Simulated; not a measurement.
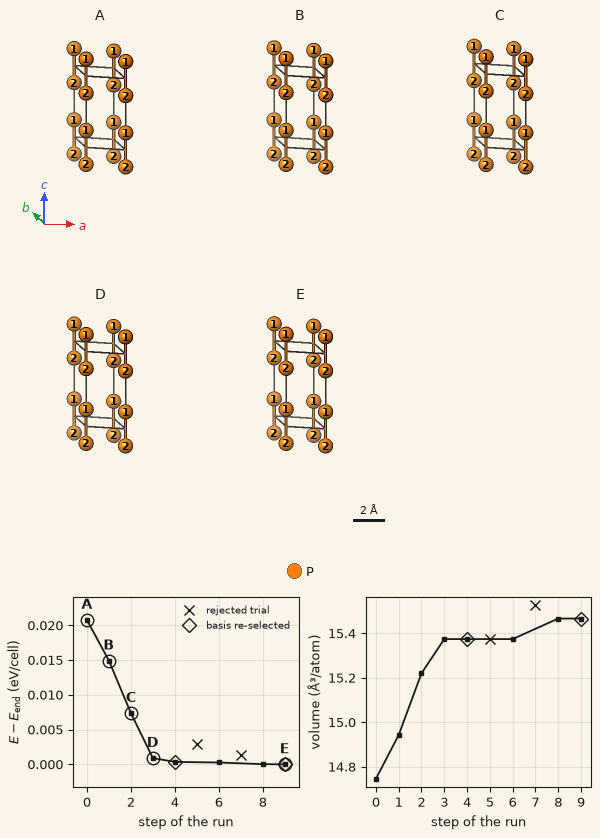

Frames of a relaxation of solid P (a generated structure, set up in P6/mmm) (coarse preliminary run), marked on the history of the run. A ball-and-stick model of the cell of the calculation, seen slightly off an axis.

Method: DFT PBE, scalar-relativistic, plane waves, PAW. (plane-wave cutoff 420 eV; k-point mesh 9 × 9 × 4; occupations gaussian; smearing width 0.1 eV; no spin polarisation; cell and atoms relaxed; force threshold 0.04 eV/Å; at most 70 steps)

> Describe the path.

The largest moves relative to the cell, 0.062 Å, are those of P1 and P2. P1 goes along −c. The volume changes by +4.9 %, with a = b 2.652 → 2.646 Å (−0.2 %), c 4.844 → 5.101 Å (+5.3 %). The space group stays P6/mmm (No. 191). After 5 accepted moves (9 points after the start) the energy has fallen by 20.8 meV per cell of the calculation. The largest force component goes from 0.097 to 0.0005 eV/Å. The pressure goes from 1.86 to −0.08 GPa. The line search rejected the trial steps at points 5, 7 of the run, counted from 0. The SCF was repeated twice at an unchanged geometry on a basis and grid sized afresh for the cell, which shifted the energy by 0.6 meV per cell of the calculation at most. Energy changes below include the shifts from bases selected anew. From step 0 to 1: volume +1.3 %, energy −5.9 meV per cell of the calculation. From step 1 to 2: P atoms move most (0.02 Å), volume +1.9 %, energy −7.6 meV per cell of the calculation. From step 2 to 3: P atoms move most (0.03 Å), volume +1.0 %, energy −6.5 meV per cell of the calculation. From step 3 to 9: volume +0.6 %, energy −0.9 meV per cell of the calculation.

The PBE cell relaxation behind this (2 atoms in its input) took 6.7 s (wall time) on one thread of Arm Neoverse V2, with a peak memory of 0.27 GiB. Launch command: `dft run input.yaml --threads 1 --pin off --max-ram 2048MiB --backend cpu --events-out ev --progress --plain --runs-dir out`. The host was shared, so the time is rough. The program was a development build.
